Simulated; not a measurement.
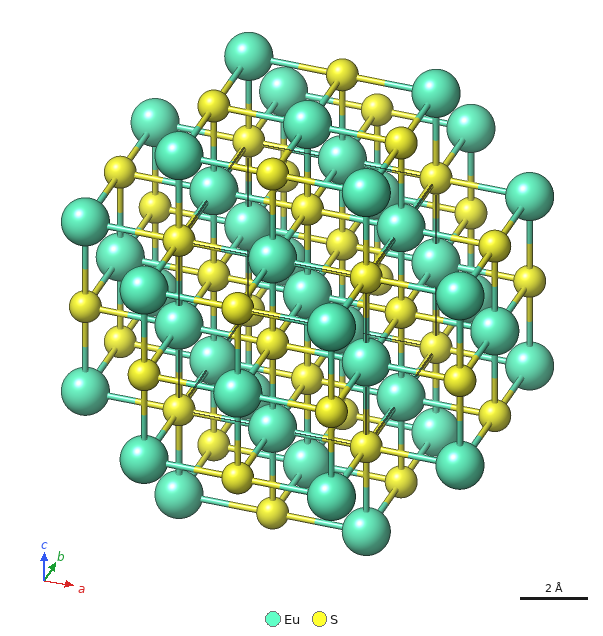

The figure gives a ball-and-stick picture of the atoms, viewed from a general direction. Lines trace the edges of the conventional unit cell. Every bond is drawn to its end, so some atoms lie outside the box.

Lattice parameters: a = 5.985 Å, b = 5.985 Å, c = 5.985 Å, α = 90.00°, β = 90.00°, γ = 90.00°.

The composition is EuS.

Q: What kind of lattice is this?

A: Face-centred cubic.

Q: What is S bonded to?

A: Six Eu in an octahedral arrangement at about 3.0 Å.

Q: Which atoms are bonded to Eu?

A: Each Eu has six S in an octahedral arrangement at about 3.0 Å.

Q: What kind of network do the bonds form?

A: The bonds build a three-dimensional framework.

The initial geometry was a structure type known for this compound. The cell was then set to another volume. An electronic-structure calculation with the program was run on it.

The PBE+U single point behind this (2 atoms in its input) needed 2.1 s of wall time on 4 threads of Arm Neoverse V2, with a peak memory of 0.4 GiB. The host was shared with other jobs. The program was a development build.
